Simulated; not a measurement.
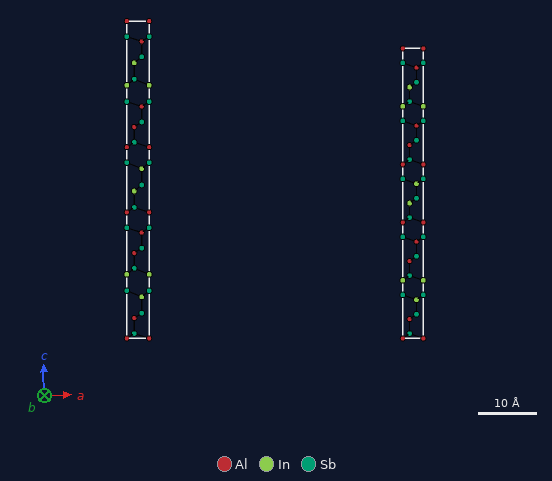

Two geometries of a crystal of Al3In2Sb5 (a generated structure, set up in R3m) (coarse preliminary run), drawn at one scale. One is the start of a relaxation, the other its converged end. The picture is a ball-and-stick view of the conventional cell (3 times the calculation's cell), seen along the b axis. Lengths and directions refer to the drawn axes.

Computed with an electronic-structure code, DFT PBE, scalar-relativistic, plane waves, PAW. Set-up: plane-wave cutoff 420 eV; k-point mesh 6 × 6 × 6; occupations gaussian; smearing width 0.1 eV; no spin polarisation; cell and atoms relaxed; force threshold 0.04 eV/Å; at most 70 steps.

> Which geometry has the lower energy?

The left one is the relaxed one. After 4 accepted moves (5 points after the start) the energy has fallen by 4.621 eV per cell of the calculation. Largest force component: 1.8 eV/Å at the start, 0.036 eV/Å at the end. Pressure: 23.01 GPa at the start and 0.21 GPa at the end. At 1 point the geometry stayed and the basis and grid were re-selected for the new cell (energy shift of 41.2 meV per cell of the calculation at most each time). A Sb atom moves most relative to the cell: 0.23 Å along +c. Largest moves by element: Sb 0.23 Å, Al 0.15 Å, In 0.12 Å. The volume changes by +30.5 %, with a = b 4.126 → 4.507 Å (+9.2 %), c 50.534 → 55.288 Å (+9.4 %). Near-neighbour distances that change, for instance: In–Sb 2.527 → 2.860 Å, In–Sb 2.527 → 2.809 Å, Al–Sb 2.527 → 2.736 Å, Al–Sb 2.527 → 2.697 Å. Among the angles between lasting bonds that change: Sb–In–Sb 109.5° → 106.7°, In–Sb–In 109.5° → 106.7°, Sb–In–Sb 109.5° → 112.1°. The space group stays R3m (No. 160). Cost: 110 s on 4 threads of Arm Neoverse V1 (shared host), peak memory 1 GiB.
